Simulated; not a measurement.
Ti (Im-3m, No. 229): a calculation's starting geometry; the starting structure was generated, so it need not be a known form of this composition.

```yaml
crystal:
  lattice:
    - [3.28057, 0.00000, 0.00000]
    - [0.00000, 3.28057, 0.00000]
    - [0.00000, 0.00000, 3.28057]
  atoms:
    - { symbol: Ti, position: [0.00000, 0.00000, 0.00000] }
    - { symbol: Ti, position: [0.50000, 0.50000, 0.50000] }
```

### What will a HAADF-like image along [210] show? Simulated incoherent Z contrast: every atom adds Z^1.8 spread by a probe of 1.01 Å full width; channelling and multiple scattering are left out. The probe carries 15 % of its weight in a tail 2.5 times as wide.

The columns repeat on a centred rectangular net of 1.47 × 3.28 Å (plane group c2mm). All columns are alike (Ti). The shortest distance between visible columns is 1.47 Å in projection. Along the beam the structure repeats every 7.34 Å (by the cell; the image doesn't show it).

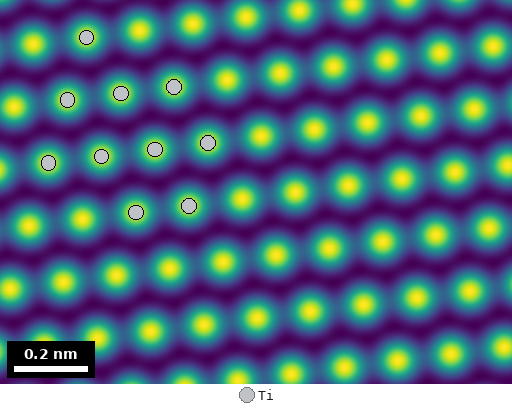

The simulated image, with the columns of the model marked in one corner.

The PBE single point behind this needed 0.23 s of wall time on 4 threads (processor not recorded). The program was a development build.
